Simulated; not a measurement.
Start from this file.

```
CELL_PARAMETERS angstrom
7.28075 0.00000 0.00000
0.00000 7.28075 0.00000
0.00000 0.00000 6.30516
ATOMIC_POSITIONS crystal
Si 0.00000 0.00000 0.50000
Si 0.50000 0.00000 0.25000
Ce 0.00000 0.50000 0.25000
Ce 0.00000 0.00000 0.00000
O 0.50000 0.32641 0.82841
O 0.50000 0.17359 0.42159
O 0.50000 0.82641 0.42159
O 0.00000 0.17359 0.32841
O 0.17359 0.00000 0.67159
O 0.67359 0.00000 0.07841
O 0.32641 0.00000 0.07841
O 0.32641 0.50000 0.17159
Si 0.50000 0.50000 0.00000
Si 0.00000 0.50000 0.75000
Ce 0.50000 0.00000 0.75000
Ce 0.50000 0.50000 0.50000
O 0.00000 0.82641 0.32841
O 0.00000 0.67359 0.92159
O 0.00000 0.32641 0.92159
O 0.50000 0.67359 0.82841
O 0.67359 0.50000 0.17159
O 0.17359 0.50000 0.57841
O 0.82641 0.50000 0.57841
O 0.82641 0.00000 0.67159
```

Describe what this structure looks like.

Answer. Formula: CeSiO₄. Space group I4_1/amd (No. 141), lattice body-centred tetragonal. Cell content 4 Ce, 4 Si, 16 O; Z = 4. The polyhedra are SiO4 tetrahedra; they share no atoms with one another. Each Si has four O in a distorted tetrahedral arrangement at 1.66 Å. Every Ce atom has eight O at 2.43 Å as neighbours. About every O there are two Ce and one Si (2.43 Å to Ce, 1.66 Å to Si). The bonds build a three-dimensional framework.

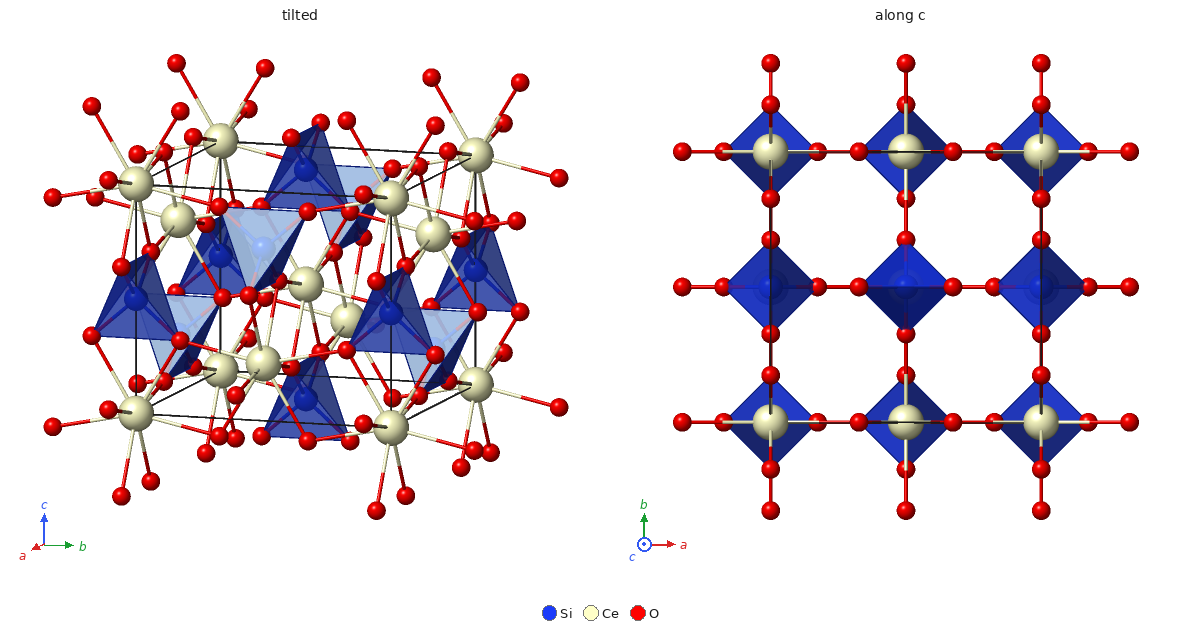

An orthographic polyhedral view of the structure, slightly off an axis and along the c axis. The wireframe shows the conventional unit cell. Some atoms of the next cells are drawn as well. Colours: cerium light yellow, silicon blue, oxygen red.

The model was built from a structure type known for this compound. It was relaxed at fixed volume with the program, DFT PBE, scalar-relativistic, plane waves, PAW.

At this level of theory the cell isn't at rest (stretched, at -8 GPa), so its distances can differ from those at equilibrium, the more so the softer the solid.

The PBE fixed-volume relaxation behind this (12 atoms in its input) needed 33 s of wall time on 4 threads of Arm Neoverse V1, with a peak memory of 0.74 GiB. Launch command: `dft run input.yaml --threads 4 --pin off --max-ram 8192MiB --backend cpu --events-out ev --progress --plain --runs-dir out`. The host was shared, and the program was a development build.
